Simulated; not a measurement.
Geometry relaxation of Al3InAs4 (part 1 of 2)

System: Al3InAs4 (I-42m, 8 atoms in the cell).
Method: DFT PBE, scalar-relativistic, plane waves, PAW, no spin polarisation.

The structure was made by a generator, so it may or may not be a known phase. Figures and captions count atoms from 1; the log counts them from 0 in places.

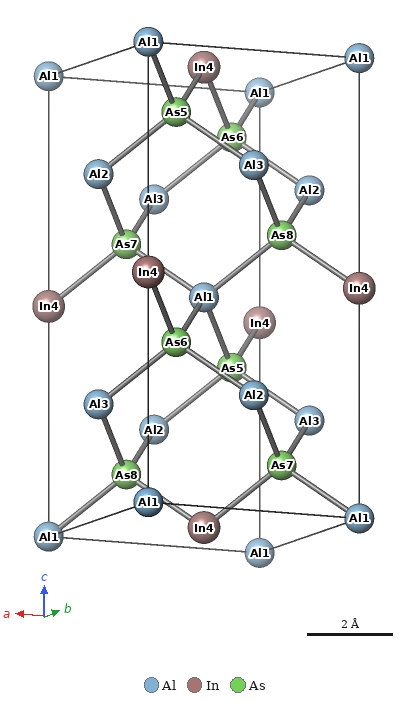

The structure as given in the input (ball-and-stick view of the cell 2 times as large as that of the calculation, set on its symmetry axes, seen at an oblique angle; atoms are numbered from 1 in the order of the input). An atom can appear more than once, as a periodic image.

### Input
```yaml
crystal:
  lattice:
    - [-2.75808803, 2.75808803, 5.51617606]
    - [2.75808803, -2.75808803, 5.51617606]
    - [2.75808803, 2.75808803, -5.51617606]
  atoms:
    - { symbol: Al, position: [0.0, 0.0, 0.0] }
    - { symbol: Al, position: [0.25, 0.75, 0.5] }
    - { symbol: Al, position: [0.75, 0.25, 0.5] }
    - { symbol: In, position: [0.5, 0.5, 0.0] }
    - { symbol: As, position: [0.625, 0.625, 0.5] }
    - { symbol: As, position: [0.125, 0.125, 0.5] }
    - { symbol: As, position: [0.875, 0.375, 0.0] }
    - { symbol: As, position: [0.375, 0.875, 0.0] }
basis:
  ecutwfc: 420
kpoints:
  mp_grid: { grid: [4, 4, 4] }
hamiltonian:
  xc: pbe
scf:
  occupations: { method: gaussian, width: 0.1 }
  lower_state_search: "off"
output:
  forces: true
  stress: true
  eigenvalues: true
relax:
  adjacent_minimum: "off"
  f_tol: 0.04
  max_steps: 70
  cell: { stress_tol: 0.4 }
```

Launch command:
```bash
dft run input.yaml --threads 1 --pin off --max-ram 2560MiB --backend cpu --events-out ev --progress --plain --runs-dir out
```

### What the program printed
```
Engine: dft, x86_64-unknown-linux-gnu
Pseudopotentials: kind: paw
Pseudopotential: Al, paw, valence charge 3, recommended cutoff 420 eV (normal), Al.paw
Pseudopotential: In, paw, valence charge 13, recommended cutoff 420 eV (normal), In.paw
Pseudopotential: As, paw, valence charge 15, recommended cutoff 420 eV (normal), As.paw
Functional definition: PBE
  parameter kappa = 0.804
  parameter beta = 0.06672455060314922
  exchange = pbe_x(kappa = kappa, mu = beta*pi^2/3)
  correlation = pbe_c(beta = beta)
Crystal: 8 atoms, lattice volume = 167.847 Å³
Basis set: ecut = 420 eV, 3243 PW (Γ), exchange–correlation on 96×96×96 points (8 copies of the dense FFT grid, shifted against one another)
Bands: 50, of which v1, the nominal top of the filled ones, is band 41 counted from 1 (40 counted from 0)
Symmetry: 8 space group operations
Space group: I-42m (ITA 121), of the structure as read, at distance tolerance 5.5e-5 Å
k-points: 13 of 64 (time reversal used)
Non-local potential: Al, projectors of the file, l = 0: 2, l = 1: 2, l = 2: 1
Non-local potential: In, projectors of the file, l = 0: 2, l = 1: 2, l = 2: 2, l = 3: 2
Non-local potential: As, projectors of the file, l = 0: 2, l = 1: 2, l = 2: 3, l = 3: 1
PAW form: soft (Blöchl's): semilocal exchange-correlation on the pseudo side does not see the compensation charge
PAW one-centre angular grid: Al, 110 points (default); XC on 64 Gauss nodes
PAW one-centre angular grid: In, 590 points (default); XC on 64 Gauss nodes
PAW one-centre angular grid: As, 590 points (default); XC on 64 Gauss nodes
Initial density: superposition of atomic densities (neutral atoms: chi_scale 0, normalization atom), corrected by the library's trained network
Initial wavefunctions: pseudopotential atomic-orbital guess
Functional: x = pbe(κ = 0.804, μ = 0.2195149727645171), c = pbe(β = 0.06672455060314922)
SCF iter   1: F=—  HF=-26636.497775 eV  |F-HF|=—  |Δ(HF+E_count)|=         —  Δρ=1.27e-3  dr2=4.64e-3  ethr=1.77e-3  ⟨swp⟩=8.4  Hψ=2773  notcnv=0
preconditioner: auto → Resta (q_TF=auto, 2.421 Å⁻¹)  ε∞=3.7  [insulator: Δε(μ)=1.206 eV  Ē_g=11.319 eV  σ=0.100 eV  W_gap=1.00  n_scr=36 (ndim 8)  ℏωp=18.6 eV  f_vac=0.005  D(μ)=0.00/eV (n_scr^D=0)  ε∞_Penn≈3.7]
SCF iter   2: F=—  HF=-26636.495292 eV  |F-HF|=—  |Δ(HF+E_count)|=   2.48e-3  Δρ=6.36e-4  dr2=1.11e-3  ethr=5.66e-6  ⟨swp⟩=2.0  Hψ=877  notcnv=0
SCF iter   3: F=—  HF=-26636.495176 eV  |F-HF|=—  |Δ(HF+E_count)|=   1.17e-4  Δρ=1.51e-4  dr2=5.22e-5  ethr=1.35e-6  ⟨swp⟩=3.0  Hψ=1143  notcnv=0
SCF iter   4: F=—  HF=-26636.495182 eV  |F-HF|=—  |Δ(HF+E_count)|=   5.68e-6  Δρ=7.56e-5  dr2=1.56e-5  ethr=6.36e-8  ⟨swp⟩=2.0  Hψ=1147  notcnv=0
SCF iter   5: F=—  HF=-26636.495187 eV  |F-HF|=—  |Δ(HF+E_count)|=   5.09e-6  Δρ=2.99e-5  dr2=2.00e-6  ethr=1.91e-8  ⟨swp⟩=3.0  Hψ=1107  notcnv=0
SCF iter   6: F=—  HF=-26636.495189 eV  |F-HF|=—  |Δ(HF+E_count)|=   2.49e-6  Δρ=7.67e-6  dr2=1.17e-7  ethr=2.44e-9  ⟨swp⟩=2.0  Hψ=822  notcnv=0
SCF iter   7: F=-26636.495189 eV  HF=-26636.495189 eV  |F-HF|=1.41e-9  |Δ(HF+E_count)|=   1.66e-7  Δρ=2.40e-6  dr2=9.98e-9  ethr=1.22e-10  ⟨swp⟩=8.8  Hψ=2749  notcnv=0
SCF 1 converged in 7 iterations: F = -26636.495189 eV  dr2 = 9.98e-9
  greatest PAW one-centre occupation: 0.999 electrons in one spin orbital (limit 2), on the As atom at site 4 (counted from 0), in its partial waves of l = 2
relax step   1: F+E_penalty+E_count = -26636.49518932 eV  Δ(F+E_penalty+E_count) = +0.000e0 eV  max|allowed force component| = 1.247e0 eV/Å  Δτ_max = 0.0000 Å  P = +16.385 GPa  Ω = 167.847 Å³  (7 SCF iters, dr2 threshold 1.00e-7 eV, accepted)
Crystal: 8 atoms, lattice volume = 193.541 Å³
Basis set: ecut = 420 eV, 3795 PW (Γ), exchange–correlation on 96×96×96 points (8 copies of the dense FFT grid, shifted against one another)
Initial density: handed on by an earlier stage of this run
Initial wavefunctions: those handed on with the density
iter 1 solved again at ethr=1.96e-4 eV; its pass at ethr=3.10e-3 eV (dr2=1.61e-1 eV) is discarded
SCF iter   1: F=—  HF=-26638.226336 eV  |F-HF|=—  |Δ(HF+E_count)|=         —  Δρ=8.93e-3  dr2=1.60e-1  ethr=1.96e-4  ⟨swp⟩=1.2  Hψ=3836  notcnv=0
preconditioner: auto → Resta (q_TF=auto, 2.364 Å⁻¹)  ε∞=3.6  [insulator: Δε(μ)=1.323 eV  Ē_g=10.628 eV  σ=0.100 eV  W_gap=1.00  n_scr=36 (ndim 8)  ℏωp=17.3 eV  f_vac=0.049  D(μ)=0.00/eV (n_scr^D=0)  ε∞_Penn≈3.6]
SCF iter   2: F=—  HF=-26638.213172 eV  |F-HF|=—  |Δ(HF+E_count)|=   1.32e-2  Δρ=5.14e-3  dr2=5.39e-2  ethr=1.95e-4  ⟨swp⟩=1.0  Hψ=650  notcnv=0
SCF iter   3: F=—  HF=-26638.220464 eV  |F-HF|=—  |Δ(HF+E_count)|=   7.29e-3  Δρ=9.96e-4  dr2=2.61e-3  ethr=6.58e-5  ⟨swp⟩=2.0  Hψ=1183  notcnv=0
SCF iter   4: F=—  HF=-26638.219501 eV  |F-HF|=—  |Δ(HF+E_count)|=   9.64e-4  Δρ=5.77e-4  dr2=7.36e-4  ethr=3.19e-6  ⟨swp⟩=2.0  Hψ=1183  notcnv=0
SCF iter   5: F=—  HF=-26638.220528 eV  |F-HF|=—  |Δ(HF+E_count)|=   1.03e-3  Δρ=1.42e-4  dr2=5.03e-5  ethr=8.97e-7  ⟨swp⟩=2.0  Hψ=858  notcnv=0
SCF iter   6: F=—  HF=-26638.220549 eV  |F-HF|=—  |Δ(HF+E_count)|=   2.11e-5  Δρ=4.66e-5  dr2=4.22e-6  ethr=6.13e-8  ⟨swp⟩=2.0  Hψ=1183  notcnv=0
SCF iter   7: F=-26638.220557 eV  HF=-26638.220557 eV  |F-HF|=7.95e-8  |Δ(HF+E_count)|=   8.42e-6  Δρ=1.16e-5  dr2=2.81e-7  ethr=9.76e-10  ⟨swp⟩=8.8  Hψ=3222  notcnv=0
SCF 2 converged in 7 iterations: F = -26638.220557 eV  dr2 = 2.81e-7
  greatest PAW one-centre occupation: 0.999 electrons in one spin orbital (limit 2), on the As atom at site 6 (counted from 0), in its partial waves of l = 2
relax step   2: F+E_penalty+E_count = -26638.22055733 eV  Δ(F+E_penalty+E_count) = -1.725e0 eV  max|allowed force component| = 1.656e-1 eV/Å  Δτ_max = 0.1321 Å  P = +1.601 GPa  Ω = 193.541 Å³  energy of the carried Pulay correction = -5.782e-3 eV  (7 SCF iters, dr2 threshold 8.00e-7 eV, accepted)
Crystal: 8 atoms, lattice volume = 197.137 Å³
Basis set: ecut = 420 eV, 3827 PW (Γ), exchange–correlation on 96×96×96 points (8 copies of the dense FFT grid, shifted against one another)
iter 1 solved again at ethr=3.36e-6 eV; its pass at ethr=3.10e-3 eV (dr2=2.76e-3 eV) is discarded
SCF iter   1: F=—  HF=-26638.247183 eV  |F-HF|=—  |Δ(HF+E_count)|=         —  Δρ=1.01e-3  dr2=2.77e-3  ethr=3.36e-6  ⟨swp⟩=2.1  Hψ=3386  notcnv=0
preconditioner: auto → Resta (q_TF=auto, 2.357 Å⁻¹)  ε∞=3.6  [insulator: Δε(μ)=1.196 eV  Ē_g=10.556 eV  σ=0.100 eV  W_gap=1.00  n_scr=36 (ndim 8)  ℏωp=17.1 eV  f_vac=0.023  D(μ)=0.00/eV (n_scr^D=0)  ε∞_Penn≈3.6]
SCF iter   2: F=—  HF=-26638.246675 eV  |F-HF|=—  |Δ(HF+E_count)|=   5.08e-4  Δρ=5.66e-4  dr2=7.91e-4  ethr=3.36e-6  ⟨swp⟩=1.8  Hψ=679  notcnv=0
SCF iter   3: F=—  HF=-26638.246657 eV  |F-HF|=—  |Δ(HF+E_count)|=   1.72e-5  Δρ=1.13e-4  dr2=3.96e-5  ethr=9.65e-7  ⟨swp⟩=2.9  Hψ=1173  notcnv=0
SCF iter   4: F=—  HF=-26638.246659 eV  |F-HF|=—  |Δ(HF+E_count)|=   1.76e-6  Δρ=5.91e-5  dr2=9.73e-6  ethr=4.83e-8  ⟨swp⟩=2.0  Hψ=1183  notcnv=0
SCF iter   5: F=—  HF=-26638.246668 eV  |F-HF|=—  |Δ(HF+E_count)|=   8.87e-6  Δρ=1.81e-5  dr2=1.19e-6  ethr=1.19e-8  ⟨swp⟩=2.0  Hψ=1136  notcnv=0
SCF iter   6: F=-26638.246670 eV  HF=-26638.246670 eV  |F-HF|=1.01e-7  |Δ(HF+E_count)|=   1.64e-6  Δρ=4.75e-6  dr2=5.66e-8  ethr=9.76e-10  ⟨swp⟩=7.3  Hψ=2912  notcnv=0
SCF 3 converged in 6 iterations: F = -26638.246670 eV  dr2 = 5.66e-8
  greatest PAW one-centre occupation: 0.999 electrons in one spin orbital (limit 2), on the As atom at site 5 (counted from 0), in its partial waves of l = 2
relax step   3: F+E_penalty+E_count = -26638.24666982 eV  Δ(F+E_penalty+E_count) = -2.611e-2 eV  max|allowed force component| = 1.843e-2 eV/Å  Δτ_max = 0.0127 Å  P = +0.368 GPa  Ω = 197.137 Å³  energy of the carried Pulay correction = -6.526e-3 eV  (6 SCF iters, dr2 threshold 8.00e-7 eV, accepted)
Initial wavefunctions: pseudopotential atomic-orbital guess (no wavefunctions were taken with the density)
iter 1 solved again at ethr=2.38e-7 eV; its pass at ethr=3.10e-3 eV (dr2=1.95e-4 eV) is discarded
SCF iter   1: F=—  HF=-26638.258038 eV  |F-HF|=—  |Δ(HF+E_count)|=         —  Δρ=1.85e-4  dr2=8.62e-6  ethr=2.38e-7  ⟨swp⟩=3.0  Hψ=4060  notcnv=0
preconditioner: auto → Resta (q_TF=auto, 2.357 Å⁻¹)  ε∞=3.6  [insulator: Δε(μ)=1.197 eV  Ē_g=10.554 eV  σ=0.100 eV  W_gap=1.00  n_scr=36 (ndim 8)  ℏωp=17.1 eV  f_vac=0.020  D(μ)=0.00/eV (n_scr^D=0)  ε∞_Penn≈3.6]
SCF iter   2: F=—  HF=-26638.258206 eV  |F-HF|=—  |Δ(HF+E_count)|=   1.69e-4  Δρ=9.59e-5  dr2=2.26e-6  ethr=1.05e-8  ⟨swp⟩=2.0  Hψ=1182  notcnv=0
SCF iter   3: F=—  HF=-26638.258255 eV  |F-HF|=—  |Δ(HF+E_count)|=   4.90e-5  Δρ=2.25e-5  dr2=1.42e-7  ethr=2.76e-9  ⟨swp⟩=2.0  Hψ=923  notcnv=0
SCF iter   4: F=—  HF=-26638.258258 eV  |F-HF|=—  |Δ(HF+E_count)|=   2.89e-6  Δρ=2.19e-6  dr2=6.13e-9  ethr=1.73e-10  ⟨swp⟩=2.0  Hψ=1183  notcnv=0
SCF iter   5: F=-26638.258258 eV  HF=-26638.258258 eV  |F-HF|=4.69e-9  |Δ(HF+E_count)|=   2.44e-9  Δρ=8.66e-7  dr2=1.10e-9  ethr=6.24e-12  ⟨swp⟩=5.4  Hψ=2273  notcnv=0
SCF 4 converged in 5 iterations: F = -26638.258258 eV  dr2 = 1.10e-9
  greatest PAW one-centre occupation: 0.999 electrons in one spin orbital (limit 2), on the As atom at site 7 (counted from 0), in its partial waves of l = 2
relax step   4: F+E_penalty+E_count = -26638.25825822 eV  Δ(F+E_penalty+E_count) = -1.159e-2 eV  max|allowed force component| = 1.803e-2 eV/Å  Δτ_max = 0.0000 Å  P = +0.435 GPa  Ω = 197.137 Å³  stress off target by 4.53e-1 GPa  SCF on the basis re-selected at this cell (its energy is not comparable with the rows above)  (5 SCF iters)
basis re-selected at this cell: Δ(F+E_penalty+E_count) = -1.159e-2 eV, ΔP = +0.068 GPa vs the last step (what re-selecting the basis moved, of the pressure what is left beyond the Pulay correction that the steps carried, after the strain that the cell walked since its last selection, with what the two solves' SCF thresholds leave and, on support functions, any second-order correction that the steps lacked; it is no measure of the basis error at this ecutwfc). This SCF's stress stands 4.53e-1 GPa from its target on what of the cell is left free (relax.cell.stress_tol is 4.00e-1 GPa) and its largest allowed force component is 1.80e-2 eV/Å (relax.f_tol is 4.00e-2 eV/Å): not within both, so this SCF does not close the relaxation
Crystal: 8 atoms, lattice volume = 198.409 Å³
iter 1 solved again at ethr=3.46e-7 eV; its pass at ethr=3.10e-3 eV (dr2=2.84e-4 eV) is discarded
SCF iter   1: F=—  HF=-26638.260022 eV  |F-HF|=—  |Δ(HF+E_count)|=         —  Δρ=2.90e-4  dr2=2.59e-4  ethr=3.46e-7  ⟨swp⟩=2.8  Hψ=2885  notcnv=0
preconditioner: auto → Resta (q_TF=auto, 2.355 Å⁻¹)  ε∞=3.6  [insulator: Δε(μ)=1.152 eV  Ē_g=10.530 eV  σ=0.100 eV  W_gap=1.00  n_scr=36 (ndim 8)  ℏωp=17.1 eV  f_vac=0.022  D(μ)=0.00/eV (n_scr^D=0)  ε∞_Penn≈3.6]
SCF iter   2: F=—  HF=-26638.259963 eV  |F-HF|=—  |Δ(HF+E_count)|=   5.95e-5  Δρ=1.67e-4  dr2=7.82e-5  ethr=3.16e-7  ⟨swp⟩=1.5  Hψ=658  notcnv=0
SCF iter   3: F=—  HF=-26638.259958 eV  |F-HF|=—  |Δ(HF+E_count)|=   4.36e-6  Δρ=3.52e-5  dr2=4.06e-6  ethr=9.53e-8  ⟨swp⟩=3.0  Hψ=1182  notcnv=0
SCF iter   4: F=—  HF=-26638.259959 eV  |F-HF|=—  |Δ(HF+E_count)|=   7.04e-7  Δρ=1.67e-5  dr2=7.99e-7  ethr=6.26e-10  ⟨swp⟩=6.5  Hψ=2841  notcnv=0
SCF iter   5: F=-26638.259960 eV  HF=-26638.259960 eV  |F-HF|=1.17e-7  |Δ(HF+E_count)|=   8.65e-7  Δρ=4.93e-6  dr2=6.77e-8  ethr=6.26e-10  ⟨swp⟩=5.0  Hψ=2371  notcnv=0
SCF 5 converged in 5 iterations: F = -26638.259960 eV  dr2 = 6.77e-8
relax step   5: F+E_penalty+E_count = -26638.25995988 eV  Δ(F+E_penalty+E_count) = -1.702e-3 eV  max|allowed force component| = 2.463e-3 eV/Å  Δτ_max = 0.0025 Å  P = +0.031 GPa  Ω = 198.409 Å³  energy of the carried Pulay correction = -2.364e-4 eV  (5 SCF iters, dr2 threshold 5.13e-7 eV, accepted)
iter 1 solved again at ethr=2.32e-7 eV; its pass at ethr=3.10e-3 eV (dr2=1.91e-4 eV) is discarded
SCF iter   1: F=—  HF=-26638.260201 eV  |F-HF|=—  |Δ(HF+E_count)|=         —  Δρ=1.09e-5  dr2=8.16e-8  ethr=2.32e-7  ⟨swp⟩=3.0  Hψ=4026  notcnv=0
eigensolver tolerance schedule: the retry pair's looser diagonalisation over-reported the residual by 2332.89 of it (diagonalisation noise at 0.21 of the residual, at the tolerance the schedule requests for it); recorded, not acted on — ethr = c·dr2/N_el stays at c = 1.0e-1
preconditioner: auto → Resta (q_TF=auto, 2.355 Å⁻¹)  ε∞=3.6  [insulator: Δε(μ)=1.153 eV  Ē_g=10.530 eV  σ=0.100 eV  W_gap=1.00  n_scr=36 (ndim 8)  ℏωp=17.1 eV  f_vac=0.021  D(μ)=0.00/eV (n_scr^D=0)  ε∞_Penn≈3.6]
SCF iter   2: F=—  HF=-26638.260178 eV  |F-HF|=—  |Δ(HF+E_count)|=   2.29e-5  Δρ=5.81e-6  dr2=3.56e-8  ethr=9.96e-11  ⟨swp⟩=3.0  Hψ=1267  notcnv=0
SCF iter   3: F=—  HF=-26638.260178 eV  |F-HF|=—  |Δ(HF+E_count)|=   7.29e-7  Δρ=1.82e-6  dr2=8.62e-9  ethr=4.35e-11  ⟨swp⟩=2.0  Hψ=854  notcnv=0
SCF iter   4: F=-26638.260178 eV  HF=-26638.260178 eV  |F-HF|=6.82e-9  |Δ(HF+E_count)|=   3.17e-8  Δρ=5.60e-7  dr2=3.57e-10  ethr=6.24e-12  ⟨swp⟩=6.2  Hψ=2377  notcnv=0
SCF 6 converged in 4 iterations: F = -26638.260178 eV  dr2 = 3.57e-10
relax step   6: F+E_penalty+E_count = -26638.26017834 eV  Δ(F+E_penalty+E_count) = -2.185e-4 eV  max|allowed force component| = 2.460e-3 eV/Å  Δτ_max = 0.0000 Å  P = +0.031 GPa  Ω = 198.409 Å³  stress off target by 3.34e-2 GPa  SCF on the basis re-selected at this cell (its energy is not comparable with the rows above)  (4 SCF iters)
```

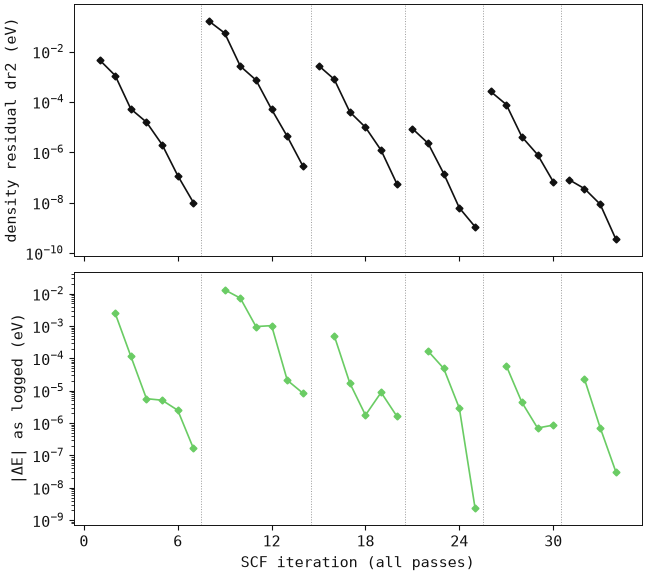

Convergence of the self-consistent field: density residual dr2 and size of the energy change against the SCF iteration. The dotted lines part the SCF passes of the relaxation: geometry steps, rejected trials and re-solves on a re-selected basis. The 6 passes take 4 to 7 iterations each, 34 in all.

Timing: the PBE cell relaxation behind this (8 atoms in its input) took 1.9 min of wall time on one thread of Intel Xeon at 2.5 GHz (Skylake/Cascade Lake), with a peak memory of 0.51 GiB. The host was shared, and the program was a development build.
